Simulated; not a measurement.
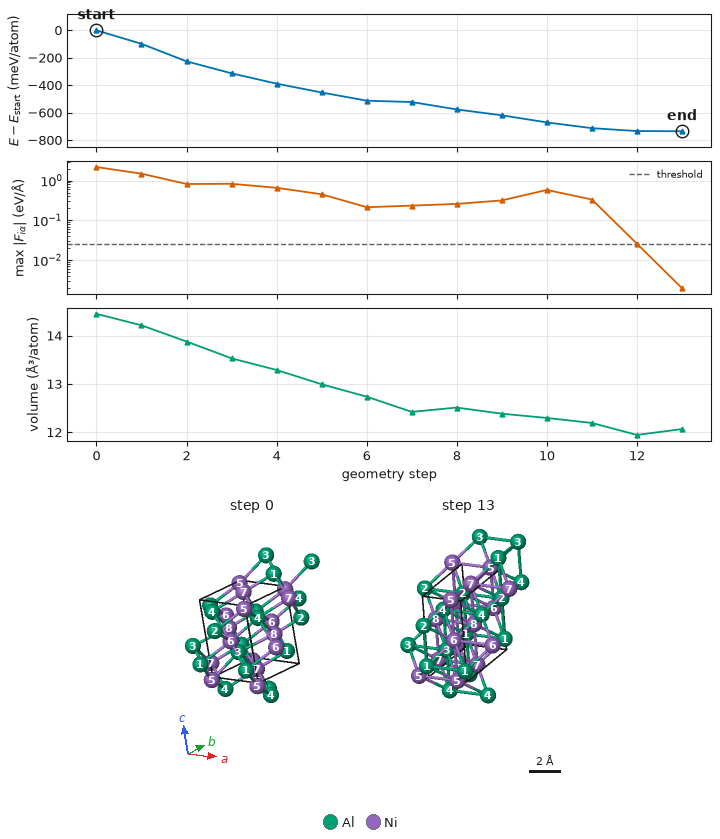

First and last geometry of a relaxation of crystalline AlNi (a generated structure, set up in P1) (coarse preliminary run), with the history of the run. A ball-and-stick model of the cell of the calculation, reduced to other axes, seen slightly off an axis. Lengths and directions refer to the drawn axes.

Theory: DFT PBE, scalar-relativistic, plane waves, PAW. (plane-wave cutoff 420 eV; k-point mesh 6 × 4 × 4; occupations gaussian; smearing width 0.2 eV; no spin polarisation; cell and atoms relaxed; force threshold 0.025 eV/Å; at most 60 steps)

Question: What do the curves and the structures tell?

Answer: The run was cut off at its time limit before the relaxation converged, so the last structure is only a point on the way. The energy falls by 735 meV per atom in 13 geometry steps. The largest force component goes from 2.2 to 0.002 eV/Å. The pressure goes from 3.28 to −0.17 GPa. Ni8 moves most relative to the cell: 0.81 Å roughly along −a. Largest moves by element: Ni 0.81 Å, Al 0.80 Å. The volume changes by −16.5 %, with a 3.395 → 2.850 Å (−16.0 %), b 5.973 → 5.816 Å (−2.6 %), c 6.021 → 5.823 Å (−3.3 %), α 108.7° → 90.5°, β 90.4° → 90.0°, γ 90.2° → 90.0°. Among the contacts that change: Al4–Ni8 4.417 → 2.510 Å, Al2–Ni7 4.238 → 2.510 Å, Al4–Ni5 4.128 → 2.510 Å, Al1–Ni5 4.100 → 2.510 Å. New near contacts form: Al1–Ni5 (4.10 → 2.51 Å), Al1–Ni8 (4.10 → 2.51 Å), Al2–Ni6 (4.02 → 2.51 Å), Al2–Ni7 (4.24 → 2.51 Å). Bond angles that change, for instance: Al1–Ni8–Al4 174.4° → 110.8°, Ni5–Al1–Ni8 174.0° → 110.8°, Ni5–Al4–Ni8 170.0° → 110.8°. The space group (tolerance 0.01 Å) goes from P1 (No. 1) to Cmmm (No. 65).

Cost: the PBE cell relaxation behind this (8 atoms in its input) was stopped at its time limit after 9.8 min of wall time on one thread of Intel Xeon at 2.7 GHz, with a peak memory of 0.52 GiB. The command was `dft run input.yaml --threads 1 --pin off --max-ram 2560MiB --backend cpu --events-out ev --progress --plain --runs-dir out`. The host was shared, and the program was a development build.
